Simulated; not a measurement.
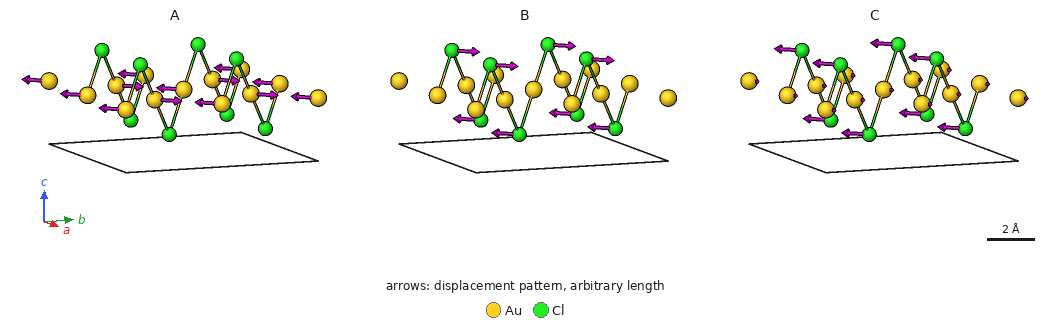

Modes of a free-standing layer of AuCl (a generated structure), space group Cmme (No. 67), at the zone centre. The purple arrows give the relative displacements of the atoms. Style: ball-and-stick. Shown: the 2 × 2 repeat of the cell, outlined in the plane, without the vacuum, slightly off an axis.

The calculation used DFT PBE, scalar-relativistic, plane waves, PAW.

Frequencies are those without the non-analytic (LO–TO) term.

> Which are infrared-active and which Raman-active?

A is A_u, silent by symmetry (neither infrared- nor Raman-active) (56 cm⁻¹). B is B₂g, Raman-active by symmetry (51 cm⁻¹). C is B₃u, infrared-active by symmetry (114 cm⁻¹). The crystal has a centre of inversion, so no mode is both.

Run time: the PBE phonon run behind this took 11 min of wall time on one thread of Arm Neoverse N1, with a peak memory of 1.5 GiB. The host was shared, so the time is rough. The program was a development build.
